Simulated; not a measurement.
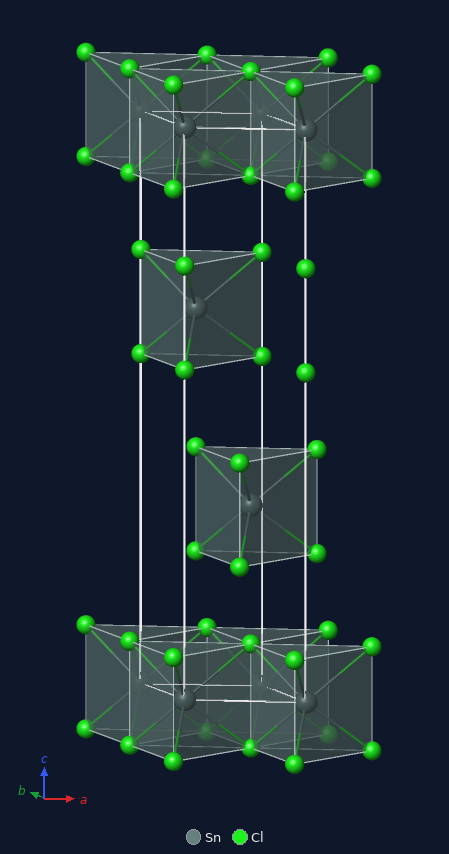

Structure drawing (polyhedral), viewed slightly off an axis. The wireframe shows the conventional unit cell. Some neighbours outside the box are added.

SnCl₂, space group R3m (No. 160), a = 3.988 Å, b = 3.988 Å, c = 18.806 Å, α = 90.00°, β = 90.00°, γ = 120.00°. The cell started as a structure type filled with these elements by a generator (whether the compound takes this form wasn't checked). The cell was then strained or its atoms displaced on purpose. It was run through an electronic-structure code as a DFT input.

This one geometry was computed with an electronic-structure code (DFT, plane waves, PAW) at three levels of theory: PBE, r2SCAN and HSE06.

How does the band gap change with the level of theory?

Answer. PBE: a gap of 2.44 eV, indirect; r2SCAN: a gap of 2.65 eV, indirect; HSE06: a gap of 3.19 eV, indirect.

Collect the results in a table.

Answer.
| level | cutoff (eV) | k-mesh of the run's cell | gap (eV) | pressure (GPa) |
| --- | --- | --- | --- | --- |
| PBE | 420 | 8×8×8 | 2.44 | 2.0 |
| r2SCAN | 500 | 8×8×8 | 2.65 | 0.9 |
| HSE06 | 420 | 6×6×6 | 3.19 | 1.2 |

Gaps are taken on the k-mesh or band path of each run.

Wall-clock times with 3 atoms in the input: PBE single point, 6 s; r2SCAN single point, 13 s; HSE06 single point, 5.9 min. They ran on 2 threads (processor not recorded). Each time covers all that its run computed. The program was a development build.
